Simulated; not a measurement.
# BaS: single-point calculation

BaS (Pm-3m, 2 atoms in the cell), computed with independent-particle optics of PBE with spin-orbit coupling bands, plane waves, PAW.

The structure was built on a prototype by a generator. The geometry comes from this level: r2SCAN.

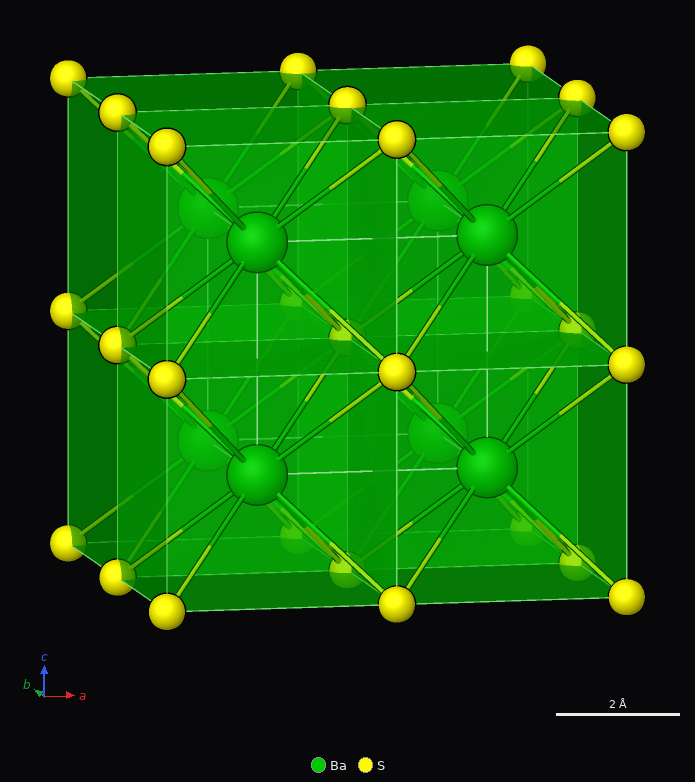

The input geometry (polyhedral view of the cell of the calculation, seen slightly off an axis; polyhedra are completed across the faces of the cell). An atom can appear more than once, as a periodic image.

The input
```yaml
crystal:
  lattice:
    - [3.8337582654, 0.0, 0.0]
    - [0.0, 3.8337582654, 0.0]
    - [0.0, 0.0, 3.8337582654]
  atoms:
    - { symbol: Ba, position: [0.0, 0.0, 0.0] }
    - { symbol: S, position: [0.5, 0.5, 0.5] }
kpoints:
  mp_grid: { grid: [4, 4, 4] }
hamiltonian:
  xc: pbe
scf:
  occupations: { method: fixed }
  n_extra_bands: 24
magnetization:
  noncollinear: true
  spin_orbit: true
output:
  optics: { e_range: [0, 13], de: 0.05, sigma: 0.1, bands: scf }
  write_density: true
  write_potential: true
  elf: true
  volumetric_format: npy
```

Launched with:
```bash
dft run input.yaml --threads 4 --pin off --max-ram 3686MiB --backend cpu --events-out ev --progress --plain --runs-dir out
```

The program's output
```
scf.n_extra_bands = 24 over 16 filled bands (N_el = 16.0): the run solves 40 bands
Engine: dft, aarch64-unknown-linux-gnu
Pseudopotentials: kind: paw_fr
Pseudopotential: Ba, paw_fr, valence charge 10, recommended cutoff 420 eV (normal), Ba.paw#standard-fr
Pseudopotential: S, paw_fr, valence charge 6, recommended cutoff 420 eV (normal), S.paw#standard-fr
Functional definition: PBE
  parameter kappa = 0.804
  parameter beta = 0.06672455060314922
  exchange = pbe_x(kappa = kappa, mu = beta*pi^2/3)
  correlation = pbe_c(beta = beta)
non-collinear run that drives no moment, with spin-orbit: no starting moment large enough to seed its density (crystal.atoms[].spin), no starting occupations that ask for one, no magnetisation constraint and no magnetic field, so the semilocal B_xc is pinned to zero
Crystal: 2 atoms, lattice volume = 56.347 Å³
Basis set: ecut = 420 eV, 1141 PW (Γ)
Bands: 40, of which v1, the nominal top of the filled ones, is band 16 counted from 1 (15 counted from 0)
Symmetry: 48 space group operations + 48 with time reversal
Magnetic group: BNS 221.93 (UNI 1595), of the structure as read, at distance tolerance 3.8e-5 Å
k-points: 10 of 64
Projection manifold: j_resolved (fully-relativistic pseudo-atomic orbitals)
Non-local potential: Ba, projectors of the file, l = 0: 3, l = 1: 4, l = 2: 4, l = 3: 4
Non-local potential: S, projectors of the file, l = 0: 2, l = 1: 4, l = 2: 4
PAW form: soft (Blöchl's): semilocal exchange-correlation on the pseudo side does not see the compensation charge
PAW one-centre angular grid: Ba, 194 points (default); XC on 64 Gauss nodes
PAW one-centre angular grid: S, 110 points (default); XC on 64 Gauss nodes
Initial density: superposition of atomic densities (chi_scale 0.1, normalization cell, long waves kept (reshape's long-wave potential 0.00 eV rms))
Initial wavefunctions: pseudopotential atomic-orbital guess
Functional: x = pbe(κ = 0.804, μ = 0.2195149727645171), c = pbe(β = 0.06672455060314922)
SCF iter   1: F=—  HF=-6860.240502 eV  |F-HF|=—  |Δ(HF+E_count)|=         —  Δρ=2.21e-2  dr2=3.69e-1  dr2_m=0.00e0 (ungated)  ethr=3.10e-3  |M|=0.00e0 ∫|m|=0.00e0 μB  |m|>n=0.0e0 m-floor=0.0e0 τ_xc=0.0e0  β_m=0.30  ⟨swp⟩=6.1  Hψ=821  notcnv=0  defer=196
preconditioner: auto → none  [insulator: Δε(μ)=0.986 eV  Ē_g=15.049 eV  n_scr=6 (ndim 8)  ℏωp=18.5 eV  f_vac=0.000  ε∞_Penn≈2.5]
SCF iter   2: F=—  HF=-6860.170384 eV  |F-HF|=—  |Δ(HF+E_count)|=   7.01e-2  Δρ=1.14e-2  dr2=6.89e-2  dr2_m=0.00e0 (ungated)  ethr=2.31e-3  |M|=0.00e0 ∫|m|=0.00e0 μB  |m|>n=0.0e0 m-floor=0.0e0 τ_xc=0.0e0  β_m=0.38  ⟨swp⟩=2.7  Hψ=283  notcnv=0  defer=200
SCF iter   3: F=—  HF=-6860.183077 eV  |F-HF|=—  |Δ(HF+E_count)|=   1.27e-2  Δρ=5.71e-3  dr2=1.52e-2  dr2_m=0.00e0 (ungated)  ethr=4.31e-4  |M|=0.00e0 ∫|m|=0.00e0 μB  |m|>n=0.0e0 m-floor=0.0e0 τ_xc=0.0e0  β_m=0.56  ⟨swp⟩=3.8  Hψ=230  notcnv=0  defer=200
SCF iter   4: F=—  HF=-6860.193893 eV  |F-HF|=—  |Δ(HF+E_count)|=   1.08e-2  Δρ=6.30e-4  dr2=1.66e-4  dr2_m=0.00e0 (ungated)  ethr=9.50e-5  |M|=0.00e0 ∫|m|=0.00e0 μB  |m|>n=0.0e0 m-floor=0.0e0 τ_xc=0.0e0  β_m=0.62  ⟨swp⟩=3.8  Hψ=230  notcnv=0  defer=200
SCF iter   5: F=—  HF=-6860.194126 eV  |F-HF|=—  |Δ(HF+E_count)|=   2.33e-4  Δρ=8.66e-5  dr2=1.71e-6  dr2_m=0.00e0 (ungated)  ethr=1.04e-6  |M|=0.00e0 ∫|m|=0.00e0 μB  |m|>n=0.0e0 m-floor=0.0e0 τ_xc=0.0e0  β_m=0.81  ⟨swp⟩=3.1  Hψ=221  notcnv=0  defer=200
SCF iter   6: F=—  HF=-6860.194130 eV  |F-HF|=—  |Δ(HF+E_count)|=   4.38e-6  Δρ=7.38e-6  dr2=3.35e-8  dr2_m=0.00e0 (ungated)  ethr=1.07e-8  |M|=0.00e0 ∫|m|=0.00e0 μB  |m|>n=0.0e0 m-floor=0.0e0 τ_xc=0.0e0  β_m=0.86  ⟨swp⟩=2.1  Hψ=274  notcnv=0  defer=198
SCF iter   7: F=—  HF=-6860.194130 eV  |F-HF|=—  |Δ(HF+E_count)|=   1.96e-8  Δρ=6.64e-7  dr2=1.05e-10  dr2_m=0.00e0 (ungated)  ethr=2.10e-10  |M|=0.00e0 ∫|m|=0.00e0 μB  |m|>n=0.0e0 m-floor=0.0e0 τ_xc=0.0e0  β_m=0.92  ⟨swp⟩=2.0  Hψ=190  notcnv=0  defer=198
SCF iter   8: F=-6860.194130 eV  HF=-6860.194130 eV  |F-HF|=3.64e-12  |Δ(HF+E_count)|=  1.41e-10  Δρ=5.15e-8  dr2=1.85e-12  dr2_m=0.00e0 (ungated)  ethr=1.00e-12  |M|=0.00e0 ∫|m|=0.00e0 μB  |m|>n=0.0e0 m-floor=0.0e0 τ_xc=0.0e0  ⟨swp⟩=14.6  Hψ=1698  notcnv=0
SCF 1 converged in 8 iterations: F = -6860.194130 eV  dr2 = 1.85e-12
  greatest PAW one-centre occupation: 0.955 electrons in one spin orbital (limit 2), on the Ba atom at site 0 (counted from 0), in its partial waves of l = 0
Optics k sum: 0 of 10 k-points
Optics k sum: 1 of 10 k-points
Optics k sum: 2 of 10 k-points
Optics k sum: 3 of 10 k-points
Optics k sum: 4 of 10 k-points
Optics k sum: 5 of 10 k-points
Optics k sum: 6 of 10 k-points
Optics k sum: 7 of 10 k-points
Optics k sum: 8 of 10 k-points
Optics k sum: 9 of 10 k-points
Optics k sum: 10 of 10 k-points
Optics k sum: 0 of 10 k-points
Optics k sum: 1 of 10 k-points
Optics k sum: 2 of 10 k-points
Optics k sum: 3 of 10 k-points
Optics k sum: 4 of 10 k-points
Optics k sum: 5 of 10 k-points
Optics k sum: 6 of 10 k-points
Optics k sum: 7 of 10 k-points
Optics k sum: 8 of 10 k-points
Optics k sum: 9 of 10 k-points
Optics k sum: 10 of 10 k-points
SCF converged after 8 iterations
Magnetization: |M| = 0.0000 μB,  M = (+0.0000, +0.0000, +0.0000) μB
Absolute magnetization: 0.0000 μB (∫|m|)
  site 0: m = (+0.0000, +0.0000, +0.0000) μB, |m| = 0.0000 μB  (R = 1.37 Å)
  site 1: m = (+0.0000, +0.0000, +0.0000) μB, |m| = 0.0000 μB  (R = 1.37 Å)
Free energy (F): -6860.194130 eV
Harris-Foulkes:  -6860.194130 eV  (|F-HF|=3.64e-12)
Internal energy: -6860.194130 eV  (E = F + TS)
E sigma→0 (E₀):  -6860.194130 eV
Fermi energy:    8.048942 eV
--- Per-component energies (eV) ---
  E_band       = -26.760209
  E_kinetic    = 276.667997
  E_local      = -315.702913  (includes V_loc(G=0)·N_el)
  E_nonlocal   = 85.104980
  E_hartree    = 96.690744
  E_xc         = -266.877075
  E_vxc        = -225.266464  (∫ρ·V_xc dr)
  E_paw        = -5830.681990  (= ΣΔE_a)
  E_vpaw       = -40.945307  (= ΣTr[D̂ρ^β])
  E_aug_tail   = -0.000000  (compensation charges beyond the density's cutoff)
  E_ewald      = -905.395873
  E_smearing   = -0.000000  (= −TS)
  E_closure    = -0.000000  (closes the sum)
  Σ components = -6860.194130   (vs F -6860.194130, Δ=0.00e0)
--- Band table (eV; the first three rows and the last of 10) ---
  k-point 0: bands = ["-18.9170", "-18.9170", "-5.1979", "-5.1979", "-3.1136", "-3.1136", "-3.1136", "-3.1136", "-2.9394", "-2.9394", "7.8468", "7.8468", "8.0380", "8.0380", "8.0380", "8.0380", "9.6027", "9.6027", "9.6027", "9.6027", "12.0050", "12.0050", "14.6728", "14.6728", "14.6728", "14.6728", "14.7978", "14.7978", "16.2251", "16.2251", "16.2569", "16.2569", "16.2569", "16.2569", "17.0545", "17.0545", "17.1279", "17.1279", "17.1279", "17.1279"]
  k-point 1: bands = ["-18.8715", "-18.8715", "-5.4458", "-5.4458", "-3.8293", "-3.8293", "-3.0444", "-3.0444", "-2.0741", "-2.0741", "6.3126", "6.3126", "7.6426", "7.6426", "7.7311", "7.7311", "10.0159", "10.0159", "11.5335", "11.5335", "13.7403", "13.7403", "14.5696", "14.5696", "14.6323", "14.6323", "14.9398", "14.9398", "15.0270", "15.0270", "16.5956", "16.5956", "16.6558", "16.6558", "16.8222", "16.8222", "16.8311", "16.8311", "17.0494", "17.0494"]
  k-point 2: bands = ["-18.8252", "-18.8252", "-5.7532", "-5.7532", "-4.0130", "-4.0130", "-2.9729", "-2.9729", "-1.6195", "-1.6195", "5.2300", "5.2300", "7.3699", "7.3699", "7.4228", "7.4228", "10.6348", "10.6348", "13.6277", "13.6277", "14.2392", "14.2392", "15.1418", "15.1418", "15.1788", "15.1788", "15.2211", "15.2211", "15.5070", "15.5070", "15.7620", "15.7620", "15.7969", "15.7969", "16.3529", "16.3529", "16.4145", "16.4145", "17.2452", "17.2452"]
  k-point 9: bands = ["-18.6601", "-18.6601", "-5.7231", "-5.7231", "-3.7911", "-3.7911", "-3.7911", "-3.7911", "-2.1547", "-2.1547", "5.3339", "5.3339", "5.3679", "5.3679", "5.3679", "5.3679", "15.0893", "15.0893", "15.4707", "15.4707", "15.4707", "15.4707", "15.5189", "15.5189", "15.6818", "15.6818", "15.6818", "15.6818", "16.8171", "16.8171", "17.1014", "17.1014", "17.1014", "17.1014", "17.1242", "17.1242", "17.1593", "17.1593", "17.2657", "17.2657"]
```

File v_z.tsv
```
# z_ang	v_es[eV]	v_tot[eV]	b_x[eV]	b_y[eV]	b_z[eV]
# format = dft-planar-average/11
# xc	pbe
# density_cutoff_ev	1680
# datasets	Ba=:simpson_from_first_knot:soft	S=:simpson_from_first_knot:soft
# lattice	3.833758265	0.000000000	0.000000000
# lattice	0.000000000	3.833758265	0.000000000
# lattice	0.000000000	0.000000000	3.833758265
# sites	2
# site	56	0.000000000	0.000000000	0.000000000
# site	16	1.916879133	1.916879133	1.916879133
0.000000	-6.508789e-1	-1.100451e1	0.000000e0	0.000000e0	0.000000e0
0.141991	-4.153028e-1	-1.065620e1	0.000000e0	0.000000e0	0.000000e0
0.283982	2.697664e-1	-9.811312e0	0.000000e0	0.000000e0	0.000000e0
0.425973	1.350566e0	-8.554187e0	0.000000e0	0.000000e0	0.000000e0
0.567964	2.743197e0	-6.947637e0	0.000000e0	0.000000e0	0.000000e0
0.709955	4.326461e0	-5.140901e0	0.000000e0	0.000000e0	0.000000e0
0.851946	5.895966e0	-3.394543e0	0.000000e0	0.000000e0	0.000000e0
0.993937	7.139411e0	-2.037006e0	0.000000e0	0.000000e0	0.000000e0
1.135928	7.649218e0	-1.479737e0	0.000000e0	0.000000e0	0.000000e0
1.277919	7.305807e0	-1.858469e0	0.000000e0	0.000000e0	0.000000e0
1.419910	6.556900e0	-2.694221e0	0.000000e0	0.000000e0	0.000000e0
1.561902	5.934828e0	-3.523015e0	0.000000e0	0.000000e0	0.000000e0
1.703893	5.613125e0	-4.048518e0	0.000000e0	0.000000e0	0.000000e0
1.845884	5.498313e0	-4.401608e0	0.000000e0	0.000000e0	0.000000e0
1.987875	5.498313e0	-4.401608e0	0.000000e0	0.000000e0	0.000000e0
2.129866	5.613125e0	-4.048518e0	0.000000e0	0.000000e0	0.000000e0
2.271857	5.934828e0	-3.523015e0	0.000000e0	0.000000e0	0.000000e0
2.413848	6.556900e0	-2.694221e0	0.000000e0	0.000000e0	0.000000e0
2.555839	7.305807e0	-1.858469e0	0.000000e0	0.000000e0	0.000000e0
2.697830	7.649218e0	-1.479737e0	0.000000e0	0.000000e0	0.000000e0
2.839821	7.139411e0	-2.037006e0	0.000000e0	0.000000e0	0.000000e0
2.981812	5.895966e0	-3.394543e0	0.000000e0	0.000000e0	0.000000e0
3.123803	4.326461e0	-5.140901e0	0.000000e0	0.000000e0	0.000000e0
3.265794	2.743197e0	-6.947637e0	0.000000e0	0.000000e0	0.000000e0
3.407785	1.350566e0	-8.554187e0	0.000000e0	0.000000e0	0.000000e0
3.549776	2.697664e-1	-9.811312e0	0.000000e0	0.000000e0	0.000000e0
3.691767	-4.153028e-1	-1.065620e1	0.000000e0	0.000000e0	0.000000e0
```

File optics_head.txt
```
# E[eV]	eps2_xx	eps2_yy	eps2_zz	eps2_xy	eps2_xz	eps2_yz	eps1_xx	eps1_yy	eps1_zz	eps1_xy	eps1_xz	eps1_yz	loss_summed_bands_xx	loss_summed_bands_yy	loss_summed_bands_zz
# format = dft-optics/6
# eps_inf(xx yy zz) = 6.315451 6.315451 6.315451
# eps_inf_bands = summed_by_request
# eps_inf_summed_bands(xx yy zz) = 6.315451 6.315451 6.315451
# k_sum = mesh_cells
# eps2_relative_error = 0.0041
# eps_inf_relative_error = 0.0037
# f_sum_n_eff(xx yy zz) = 11.518337 11.518337 11.518337 of n_electrons = 16.000000
# f_sum_n_eff_momentum_only(xx yy zz) = 11.400578 11.400578 11.400578
# loss_f_sum_n_eff(xx yy zz) = 11.519375 11.519375 11.519375
# perfect_screening_sum(xx yy zz) = 0.841658 0.841658 0.841658
# perfect_screening_sum_on_rows(xx yy zz) = 0.803494 0.803494 0.803494
# the maxima of the summed bands' own loss function (the loss_summed_bands columns) are measured between the rows too: peak_sampling_summed_bands says what part of their heights the rows count for, and missed_extrema_summed_bands lists those of which they count for under four fifths, the half width
# peak_sampling_summed_bands_xx(least_part_sampled least_sampled_at_ev n_extrema n_missed) = 9.955793e-1 11.208259808742477 12 0
# peak_sampling_summed_bands_yy(least_part_sampled least_sampled_at_ev n_extrema n_missed) = 9.955793e-1 11.208259808742483 12 0
# peak_sampling_summed_bands_zz(least_part_sampled least_sampled_at_ev n_extrema n_missed) = 9.955793e-1 11.208259808742483 12 0
# n_bands = 40
# the loss_summed_bands columns' heights are not shown to be converged in n_bands (the SCF's count)
# valid_up_to_ev = 8.789953
# loss_band_truncation_warned_of = loss_summed_bands_xx loss_summed_bands_yy loss_summed_bands_zz
# least_direct_gap_ev = 1.564707e0 at k(fractional) = 0.000000 0.000000 0.000000, k_point = 0, channel = 0, bands = 15 16 (counted from 0)
# evaluated_top_ev = 37.050000
# all_electron_strengths = true
```

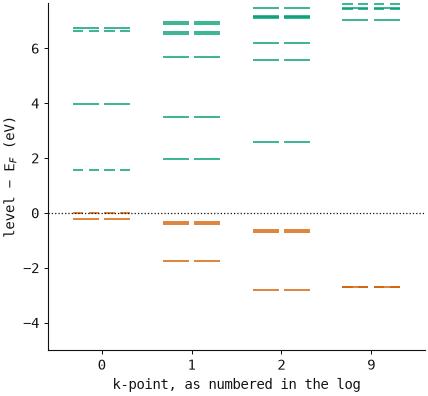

Kohn–Sham levels near the Fermi level (dotted) at the few k-points that the log prints; levels within 0.02 eV of each other stand side by side. Among these points the highest filled and lowest empty levels are 1.56 eV apart, which is the gap on the mesh.

Results in brief

```tsv
quantity	value
outcome	converged
space group (tolerance 0.01 Å)	Pm-3m (221)
electrons treated	16
free energy	−6860.1941 eV
Fermi energy	8.049 eV
gap on the k-point mesh	1.55 eV
net moment of the cell	0.00 μB
integrated absolute moment	0.00 μB
hardware	4 threads of Arm Neoverse V1, 24 GiB of memory available, shared host
wall time	16 s (CPU time 60 s)
peak memory	0.76 GiB
```
